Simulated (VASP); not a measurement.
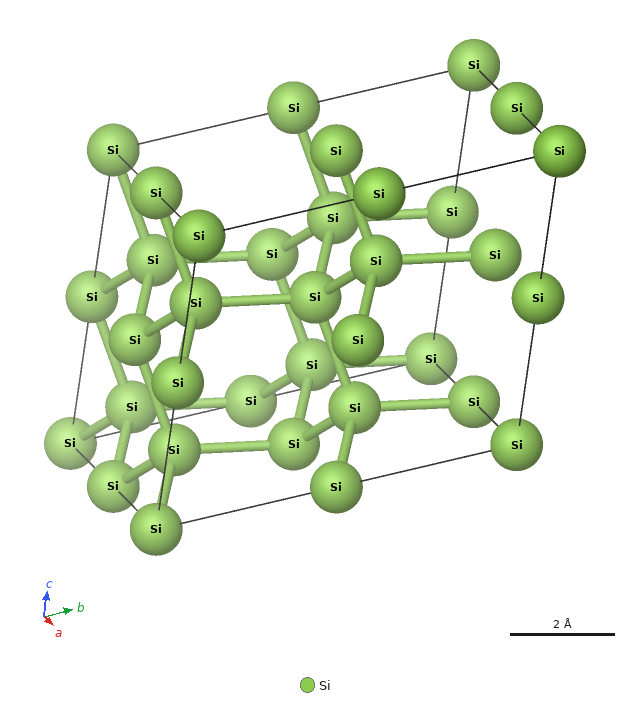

Fig. 1: The structure as given in the input (ball-and-stick view of the cell of the calculation, seen slightly off an axis). An atom can appear more than once, as a periodic image.

Si: molecular dynamics (part 1 of 6)

- system: Si (16 atoms in the cell)
- method: Kohn-Sham DFT of a periodic cell, PBE, VASP PAW PBE potentials, recommended, no spin polarisation (VASP 6.6.1)

The structure was built on a prototype by a generator; it need not be a known phase. It belongs to a series of runs on one base structure; here: dynamics from the start.

**OSZICAR**
```
N       E                     dE             d eps       ncg     rms          rms(c)
DAV:   1     0.152901987662E+03    0.15290E+03   -0.24292E+04   736   0.114E+03
DAV:   2    -0.731986450398E+02   -0.22610E+03   -0.21153E+03   910   0.167E+02
DAV:   3    -0.867856823958E+02   -0.13587E+02   -0.13213E+02   992   0.361E+01
DAV:   4    -0.870566793950E+02   -0.27100E+00   -0.26963E+00   888   0.603E+00
DAV:   5    -0.870633560448E+02   -0.66766E-02   -0.66724E-02   874   0.935E-01    0.140E+01
DAV:   6    -0.859990448600E+02    0.10643E+01   -0.55595E-01   840   0.217E+00    0.856E+00
DAV:   7    -0.855297042601E+02    0.46934E+00   -0.11554E+00   788   0.326E+00    0.536E-01
DAV:   8    -0.855379405582E+02   -0.82363E-02   -0.64306E-02   820   0.829E-01    0.183E-01
DAV:   9    -0.855395866313E+02   -0.16461E-02   -0.26901E-03   882   0.200E-01    0.176E-01
DAV:  10    -0.855401332303E+02   -0.54660E-03   -0.13751E-03   772   0.124E-01    0.924E-02
DAV:  11    -0.855401397865E+02   -0.65562E-05   -0.35549E-05   740   0.218E-02
      1 T=  7000. E= -.71967759E+02 F= -.85540140E+02 E0= -.85112968E+02  EK= 0.13572E+02 SP= 0.00E+00 SK= 0.00E+00
       N       E                     dE             d eps       ncg     rms          rms(c)
DAV:   1    -0.853613570071E+02    0.17878E+00   -0.51420E+00   768   0.780E+00    0.122E+00
DAV:   2    -0.853896530625E+02   -0.28296E-01   -0.35869E-01   912   0.226E+00    0.424E-01
DAV:   3    -0.853869072781E+02    0.27458E-02   -0.11474E-02   850   0.443E-01    0.245E-01
DAV:   4    -0.853865337873E+02    0.37349E-03   -0.39395E-03   896   0.209E-01    0.890E-02
DAV:   5    -0.853866005231E+02   -0.66736E-04   -0.39423E-04   868   0.738E-02    0.455E-02
DAV:   6    -0.853866056049E+02   -0.50817E-05   -0.14566E-05   552   0.157E-02
      2 T=  6921. E= -.71968305E+02 F= -.85386606E+02 E0= -.84952560E+02  EK= 0.13418E+02 SP= 0.00E+00 SK= 0.00E+00
       N       E                     dE             d eps       ncg     rms          rms(c)
DAV:   1    -0.849183839048E+02    0.46822E+00   -0.11416E-01   936   0.312E+00    0.520E-01
DAV:   2    -0.849249484430E+02   -0.65645E-02   -0.66574E-02   832   0.990E-01    0.165E-01
DAV:   3    -0.849249510964E+02   -0.26534E-05   -0.97198E-04   954   0.136E-01    0.132E-01
DAV:   4    -0.849249291830E+02    0.21913E-04   -0.13156E-04   856   0.402E-02    0.618E-02
DAV:   5    -0.849249329816E+02   -0.37986E-05   -0.20262E-05   564   0.165E-02
      3 T=  6682. E= -.71968442E+02 F= -.84924933E+02 E0= -.84470887E+02  EK= 0.12956E+02 SP= 0.00E+00 SK= 0.00E+00
       N       E                     dE             d eps       ncg     rms          rms(c)
DAV:   1    -0.841536277544E+02    0.77130E+00   -0.29093E-01   814   0.339E+00    0.591E-01
DAV:   2    -0.841646507149E+02   -0.11023E-01   -0.11301E-01   840   0.127E+00    0.239E-01
DAV:   3    -0.841647414975E+02   -0.90783E-04   -0.16010E-03   934   0.172E-01    0.184E-01
DAV:   4    -0.841647194505E+02    0.22047E-04   -0.12720E-04   880   0.413E-02    0.786E-02
DAV:   5    -0.841647176353E+02    0.18152E-05   -0.18101E-05   562   0.164E-02
      4 T=  6291. E= -.71966877E+02 F= -.84164718E+02 E0= -.83679651E+02  EK= 0.12198E+02 SP= 0.00E+00 SK= 0.00E+00
       N       E                     dE             d eps       ncg     rms          rms(c)
DAV:   1    -0.831354467087E+02    0.10293E+01   -0.11799E-01   940   0.282E+00    0.428E-01
DAV:   2    -0.831415892037E+02   -0.61425E-02   -0.62820E-02   832   0.959E-01    0.199E-01
DAV:   3    -0.831416528251E+02   -0.63621E-04   -0.88941E-04   972   0.128E-01    0.155E-01
DAV:   4    -0.831416451653E+02    0.76598E-05   -0.64691E-05   864   0.304E-02
      5 T=  5765. E= -.71963167E+02 F= -.83141645E+02 E0= -.82617224E+02  EK= 0.11178E+02 SP= 0.00E+00 SK= 0.00E+00
       N       E                     dE             d eps       ncg     rms          rms(c)
DAV:   1    -0.819229241599E+02    0.12187E+01   -0.59519E-02  1010   0.247E+00    0.356E-01
DAV:   2    -0.819263373793E+02   -0.34132E-02   -0.35849E-02   826   0.758E-01    0.149E-01
DAV:   3    -0.819263672541E+02   -0.29875E-04   -0.57003E-04   960   0.988E-02    0.115E-01
DAV:   4    -0.819263598105E+02    0.74436E-05   -0.36845E-05   810   0.226E-02
      6 T=  5142. E= -.71956587E+02 F= -.81926360E+02 E0= -.81357333E+02  EK= 0.99698E+01 SP= 0.00E+00 SK= 0.00E+00
       N       E                     dE             d eps       ncg     rms          rms(c)
DAV:   1    -0.806284433984E+02    0.12979E+01   -0.46666E-02  1060   0.219E+00    0.286E-01
DAV:   2    -0.806309285457E+02   -0.24851E-02   -0.26129E-02   832   0.648E-01    0.138E-01
DAV:   3    -0.806309436792E+02   -0.15134E-04   -0.42334E-04   948   0.851E-02    0.109E-01
DAV:   4    -0.806309328448E+02    0.10834E-04   -0.33138E-05   808   0.211E-02    0.588E-02
DAV:   5    -0.806309294167E+02    0.34280E-05   -0.86721E-06   500   0.110E-02
      7 T=  4478. E= -.71947634E+02 F= -.80630929E+02 E0= -.80015651E+02  EK= 0.86833E+01 SP= 0.00E+00 SK= 0.00E+00
       N       E                     dE             d eps       ncg     rms          rms(c)
DAV:   1    -0.793989355178E+02    0.12320E+01   -0.46982E-02  1082   0.192E+00    0.272E-01
DAV:   2    -0.794007398418E+02   -0.18043E-02   -0.19113E-02   832   0.546E-01    0.861E-02
DAV:   3    -0.794007500915E+02   -0.10250E-04   -0.32065E-04   938   0.730E-02    0.668E-02
DAV:   4    -0.794007429328E+02    0.71586E-05   -0.19555E-05   560   0.169E-02
      8 T=  3849. E= -.71938140E+02 F= -.79400743E+02 E0= -.78741524E+02  EK= 0.74626E+01 SP= 0.00E+00 SK= 0.00E+00
       N       E                     dE             d eps       ncg     rms          rms(c)
DAV:   1    -0.783853160550E+02    0.10154E+01   -0.31251E-02  1016   0.166E+00    0.168E-01
DAV:   2    -0.783863838901E+02   -0.10678E-02   -0.11339E-02   828   0.432E-01    0.943E-02
DAV:   3    -0.783863886331E+02   -0.47430E-05   -0.20392E-04   948   0.568E-02    0.743E-02
DAV:   4    -0.783863810963E+02    0.75368E-05   -0.14703E-05   544   0.147E-02
      9 T=  3329. E= -.71930957E+02 F= -.78386381E+02 E0= -.77688387E+02  EK= 0.64554E+01 SP= 0.00E+00 SK= 0.00E+00
       N       E                     dE             d eps       ncg     rms          rms(c)
DAV:   1    -0.776992288056E+02    0.68716E+00   -0.25375E-02  1088   0.146E+00    0.162E-01
DAV:   2    -0.776999679575E+02   -0.73915E-03   -0.76870E-03   820   0.347E-01    0.473E-02
DAV:   3    -0.776999700667E+02   -0.21092E-05   -0.12072E-04   936   0.458E-02    0.340E-02
DAV:   4    -0.776999671023E+02    0.29644E-05   -0.91703E-06   512   0.114E-02
     10 T=  2977. E= -.71928602E+02 F= -.77699967E+02 E0= -.76970169E+02  EK= 0.57714E+01 SP= 0.00E+00 SK= 0.00E+00
       N       E                     dE             d eps       ncg     rms          rms(c)
DAV:   1    -0.773775734867E+02    0.32240E+00   -0.21964E-02  1184   0.134E+00    0.898E-02
DAV:   2    -0.773780617335E+02   -0.48825E-03   -0.49106E-03   814   0.278E-01    0.527E-02
DAV:   3    -0.773780571947E+02    0.45388E-05   -0.65848E-05   960   0.354E-02    0.411E-02
DAV:   4    -0.773780516207E+02    0.55740E-05   -0.12557E-05   506   0.123E-02
     11 T=  2809. E= -.71931583E+02 F= -.77378052E+02 E0= -.76624021E+02  EK= 0.54465E+01 SP= 0.00E+00 SK= 0.00E+00
       N       E                     dE             d eps       ncg     rms          rms(c)
DAV:   1    -0.773742022910E+02    0.38549E-02   -0.21033E-02  1198   0.132E+00    0.865E-02
DAV:   2    -0.773745506126E+02   -0.34832E-03   -0.35237E-03   814   0.240E-01    0.451E-02
DAV:   3    -0.773745480383E+02    0.25743E-05   -0.51895E-05   946   0.310E-02    0.343E-02
DAV:   4    -0.773745453370E+02    0.27014E-05   -0.88523E-06   500   0.106E-02
     12 T=  2804. E= -.71938146E+02 F= -.77374545E+02 E0= -.76603099E+02  EK= 0.54364E+01 SP= 0.00E+00 SK= 0.00E+00
       N       E                     dE             d eps       ncg     rms          rms(c)
DAV:   1    -0.775870079706E+02   -0.21246E+00   -0.23570E-02  1186   0.139E+00    0.101E-01
DAV:   2    -0.775873908413E+02   -0.38287E-03   -0.39641E-03   840   0.251E-01    0.475E-02
DAV:   3    -0.775873877027E+02    0.31386E-05   -0.68055E-05   930   0.341E-02    0.364E-02
DAV:   4    -0.775873852458E+02    0.24569E-05   -0.10122E-05   536   0.115E-02
     13 T=  2910. E= -.71945142E+02 F= -.77587385E+02 E0= -.76804018E+02  EK= 0.56422E+01 SP= 0.00E+00 SK= 0.00E+00
       N       E                     dE             d eps       ncg     rms          rms(c)
DAV:   1    -0.779027198236E+02   -0.31533E+00   -0.26000E-02  1196   0.150E+00    0.112E-01
DAV:   2    -0.779031164774E+02   -0.39665E-03   -0.41406E-03   834   0.267E-01    0.558E-02
DAV:   3    -0.779031115797E+02    0.48977E-05   -0.70412E-05   906   0.347E-02    0.429E-02
DAV:   4    -0.779031084931E+02    0.30866E-05   -0.12134E-05   522   0.128E-02
     14 T=  3070. E= -.71950492E+02 F= -.77903108E+02 E0= -.77111651E+02  EK= 0.59526E+01 SP= 0.00E+00 SK= 0.00E+00
       N       E                     dE             d eps       ncg     rms          rms(c)
DAV:   1    -0.782305703196E+02   -0.32746E+00   -0.29638E-02  1194   0.161E+00    0.118E-01
DAV:   2    -0.782310118146E+02   -0.44150E-03   -0.45791E-03   826   0.281E-01    0.603E-02
DAV:   3    -0.782310062432E+02    0.55714E-05   -0.76837E-05   938   0.362E-02    0.458E-02
DAV:   4    -0.782310023729E+02    0.38703E-05   -0.14037E-05   512   0.138E-02
     15 T=  3238. E= -.71953208E+02 F= -.78231002E+02 E0= -.77433657E+02  EK= 0.62778E+01 SP= 0.00E+00 SK= 0.00E+00
       N       E                     dE             d eps       ncg     rms          rms(c)
DAV:   1    -0.785164670136E+02   -0.28546E+00   -0.31949E-02  1174   0.171E+00    0.112E-01
DAV:   2    -0.785169244341E+02   -0.45742E-03   -0.46777E-03   808   0.282E-01    0.616E-02
DAV:   3    -0.785169184316E+02    0.60025E-05   -0.69802E-05   954   0.354E-02    0.465E-02
DAV:   4    -0.785169135003E+02    0.49312E-05   -0.15759E-05   500   0.146E-02
     16 T=  3385. E= -.71953745E+02 F= -.78516914E+02 E0= -.77714488E+02  EK= 0.65632E+01 SP= 0.00E+00 SK= 0.00E+00
       N       E                     dE             d eps       ncg     rms          rms(c)
DAV:   1    -0.787393240781E+02   -0.22241E+00   -0.33668E-02  1256   0.178E+00    0.969E-02
DAV:   2    -0.787397627761E+02   -0.43870E-03   -0.44303E-03   808   0.276E-01    0.592E-02
DAV:   3    -0.787397585234E+02    0.42527E-05   -0.57769E-05   914   0.331E-02    0.447E-02
DAV:   4    -0.787397536422E+02    0.48812E-05   -0.14238E-05   512   0.142E-02
     17 T=  3500. E= -.71952930E+02 F= -.78739754E+02 E0= -.77932029E+02  EK= 0.67868E+01 SP= 0.00E+00 SK= 0.00E+00
       N       E                     dE             d eps       ncg     rms          rms(c)
DAV:   1    -0.789000033196E+02   -0.16024E+00   -0.33936E-02  1340   0.184E+00    0.834E-02
DAV:   2    -0.789003940455E+02   -0.39073E-03   -0.39275E-03   802   0.267E-01    0.523E-02
DAV:   3    -0.789003922464E+02    0.17991E-05   -0.52967E-05   882   0.312E-02    0.390E-02
DAV:   4    -0.789003881616E+02    0.40848E-05   -0.11906E-05   512   0.134E-02
     18 T=  3584. E= -.71951559E+02 F= -.78900388E+02 E0= -.78086533E+02  EK= 0.69488E+01 SP= 0.00E+00 SK= 0.00E+00
       N       E                     dE             d eps       ncg     rms          rms(c)
DAV:   1    -0.790097057472E+02   -0.10931E+00   -0.34326E-02  1316   0.187E+00    0.758E-02
DAV:   2    -0.790100736337E+02   -0.36789E-03   -0.37042E-03   790   0.264E-01    0.456E-02
DAV:   3    -0.790100735561E+02    0.77585E-07   -0.45540E-05   864   0.297E-02    0.338E-02
DAV:   4    -0.790100710019E+02    0.25542E-05   -0.82385E-06   506   0.116E-02
     19 T=  3641. E= -.71950210E+02 F= -.79010071E+02 E0= -.78189023E+02  EK= 0.70599E+01 SP= 0.00E+00 SK= 0.00E+00
       N       E                     dE             d eps       ncg     rms          rms(c)
DAV:   1    -0.790824986728E+02   -0.72425E-01   -0.37017E-02  1324   0.189E+00    0.761E-02
DAV:   2    -0.790828441818E+02   -0.34551E-03   -0.34901E-03   820   0.262E-01    0.379E-02
DAV:   3    -0.790828454091E+02   -0.12273E-05   -0.43686E-05   880   0.286E-02    0.272E-02
DAV:   4    -0.790828440062E+02    0.14029E-05   -0.58004E-06   512   0.985E-03
     20 T=  3679. E= -.71949011E+02 F= -.79082844E+02 E0= -.78253604E+02  EK= 0.71338E+01 SP= 0.00E+00 SK= 0.00E+00
       N       E                     dE             d eps       ncg     rms          rms(c)
DAV:   1    -0.791308397737E+02   -0.47994E-01   -0.35725E-02  1332   0.190E+00    0.718E-02
DAV:   2    -0.791311598923E+02   -0.32012E-03   -0.32305E-03   808   0.255E-01    0.349E-02
DAV:   3    -0.791311610440E+02   -0.11517E-05   -0.41501E-05   866   0.278E-02    0.248E-02
DAV:   4    -0.791311597372E+02    0.13068E-05   -0.56344E-06   512   0.974E-03
     21 T=  3705. E= -.71948080E+02 F= -.79131160E+02 E0= -.78292914E+02  EK= 0.71831E+01 SP= 0.00E+00 SK= 0.00E+00
       N       E                     dE             d eps       ncg     rms          rms(c)
DAV:   1    -0.791628077088E+02   -0.31647E-01   -0.34255E-02  1268   0.191E+00    0.671E-02
DAV:   2    -0.791632493007E+02   -0.44159E-03   -0.44339E-03   828   0.258E-01    0.344E-02
DAV:   3    -0.791632529144E+02   -0.36137E-05   -0.63158E-05   836   0.314E-02    0.247E-02
DAV:   4    -0.791632519211E+02    0.99332E-06   -0.62850E-06   520   0.100E-02
     22 T=  3722. E= -.71947533E+02 F= -.79163252E+02 E0= -.78315344E+02  EK= 0.72157E+01 SP= 0.00E+00 SK= 0.00E+00
       N       E                     dE             d eps       ncg     rms          rms(c)
DAV:   1    -0.791816482845E+02   -0.18395E-01   -0.36182E-02  1244   0.191E+00    0.640E-02
DAV:   2    -0.791823051265E+02   -0.65684E-03   -0.65757E-03   818   0.264E-01    0.327E-02
DAV:   3    -0.791823128964E+02   -0.77699E-05   -0.97401E-05   864   0.347E-02    0.240E-02
DAV:   4    -0.791823124343E+02    0.46205E-06   -0.53542E-06   528   0.892E-03
     23 T=  3731. E= -.71947503E+02 F= -.79182312E+02 E0= -.78324123E+02  EK= 0.72348E+01 SP= 0.00E+00 SK= 0.00E+00
       N       E                     dE             d eps       ncg     rms          rms(c)
DAV:   1    -0.791857717415E+02   -0.34588E-02   -0.33572E-02  1190   0.192E+00    0.658E-02
DAV:   2    -0.791862288814E+02   -0.45714E-03   -0.45706E-03   804   0.249E-01    0.288E-02
DAV:   3    -0.791862333583E+02   -0.44769E-05   -0.66130E-05   834   0.308E-02    0.200E-02
DAV:   4    -0.791862328336E+02    0.52466E-06   -0.50343E-06   514   0.922E-03
     24 T=  3733. E= -.71947695E+02 F= -.79186233E+02 E0= -.78317043E+02  EK= 0.72385E+01 SP= 0.00E+00 SK= 0.00E+00
       N       E                     dE             d eps       ncg     rms          rms(c)
DAV:   1    -0.791694203307E+02    0.16813E-01   -0.32899E-02  1220   0.192E+00    0.598E-02
DAV:   2    -0.791697386953E+02   -0.31836E-03   -0.31827E-03   802   0.237E-01    0.310E-02
DAV:   3    -0.791697413501E+02   -0.26549E-05   -0.45364E-05   856   0.280E-02    0.221E-02
DAV:   4    -0.791697407370E+02    0.61311E-06   -0.43166E-06   506   0.871E-03
     25 T=  3725. E= -.71948027E+02 F= -.79169741E+02 E0= -.78288703E+02  EK= 0.72217E+01 SP= 0.00E+00 SK= 0.00E+00
       N       E                     dE             d eps       ncg     rms          rms(c)
DAV:   1    -0.791258184990E+02    0.43923E-01   -0.31511E-02  1296   0.192E+00    0.581E-02
DAV:   2    -0.791261303828E+02   -0.31188E-03   -0.31157E-03   814   0.228E-01    0.296E-02
DAV:   3    -0.791261333550E+02   -0.29722E-05   -0.45661E-05   842   0.279E-02    0.211E-02
DAV:   4    -0.791261328586E+02    0.49631E-06   -0.41513E-06   506   0.853E-03
     26 T=  3702. E= -.71948211E+02 F= -.79126133E+02 E0= -.78232328E+02  EK= 0.71779E+01 SP= 0.00E+00 SK= 0.00E+00
       N       E                     dE             d eps       ncg     rms          rms(c)
DAV:   1    -0.790497772430E+02    0.76356E-01   -0.31760E-02  1232   0.192E+00    0.603E-02
DAV:   2    -0.790500626275E+02   -0.28538E-03   -0.28567E-03   808   0.224E-01    0.300E-02
DAV:   3    -0.790500644644E+02   -0.18369E-05   -0.39373E-05   838   0.264E-02    0.211E-02
DAV:   4    -0.790500636985E+02    0.76591E-06   -0.46752E-06   512   0.892E-03
     27 T=  3663. E= -.71948220E+02 F= -.79050064E+02 E0= -.78142643E+02  EK= 0.71018E+01 SP= 0.00E+00 SK= 0.00E+00
       N       E                     dE             d eps       ncg     rms          rms(c)
DAV:   1    -0.789394451725E+02    0.11062E+00   -0.32142E-02  1252   0.190E+00    0.566E-02
DAV:   2    -0.789397286705E+02   -0.28350E-03   -0.28427E-03   814   0.220E-01    0.326E-02
DAV:   3    -0.789397298323E+02   -0.11618E-05   -0.38955E-05   820   0.266E-02    0.231E-02
DAV:   4    -0.789397286717E+02    0.11605E-05   -0.54024E-06   506   0.951E-03
     28 T=  3606. E= -.71947977E+02 F= -.78939729E+02 E0= -.78018061E+02  EK= 0.69918E+01 SP= 0.00E+00 SK= 0.00E+00
       N       E                     dE             d eps       ncg     rms          rms(c)
DAV:   1    -0.787981524674E+02    0.14158E+00   -0.34000E-02  1278   0.188E+00    0.555E-02
DAV:   2    -0.787984345687E+02   -0.28210E-03   -0.28288E-03   790   0.221E-01    0.346E-02
```

The PBE dynamics run behind this (16 atoms in its input) needed 31 min of wall time on one MPI rank of Intel Xeon 6975P-C (Granite Rapids). Launch command: `mpirun -np 1 vasp_std > vasp.out`. The host was shared with other jobs.
